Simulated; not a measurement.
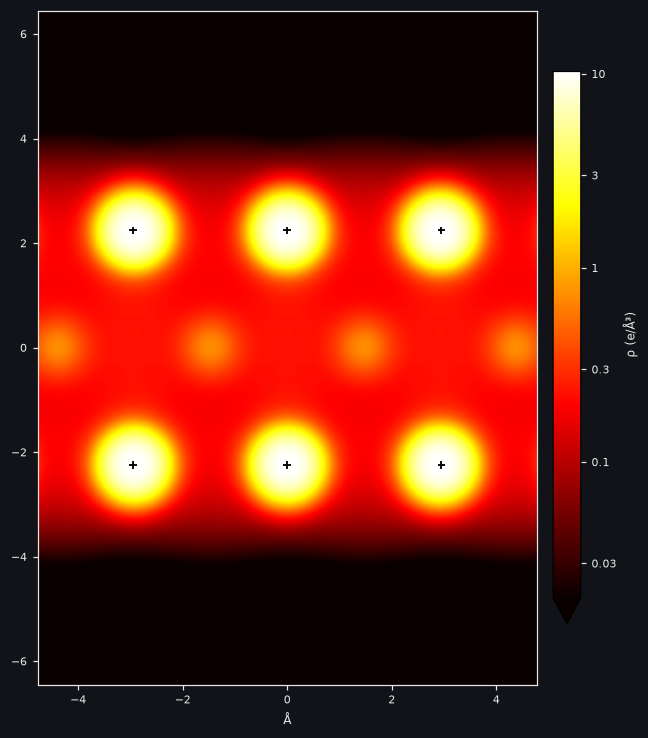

The valence electron density on a plane through atoms (crosses mark nuclei in the plane).

Theory: DFT PBE, scalar-relativistic, plane waves, PAW.

Candidates:
A. Te₁₈Mo₉H₃N (slab), a = 10.65 Å, b = 10.65 Å, c = 14.15 Å, α = 90.00°, β = 90.00°, γ = 120.00°. Computed without spin polarisation.
B. Ti (slab), a = 8.85 Å, b = 8.85 Å, c = 17.68 Å, α = 90.00°, β = 90.00°, γ = 60.00°. Computed without spin polarisation.

> Which candidate gave the map?

Candidate B: Ti on the (100) plane of the calculation cell, a cut from vacuum to vacuum, which holds Ti. Ti–Ti (2.95 Å): the density is about 0.19 e/Å³ at the midpoint.

Of two timed runs behind this (PBE relaxation), the shorter needed 14 s of wall time and the longer 71 s, on 4 threads of Intel Xeon 6975P-C (Granite Rapids). Shared hosts; development build.
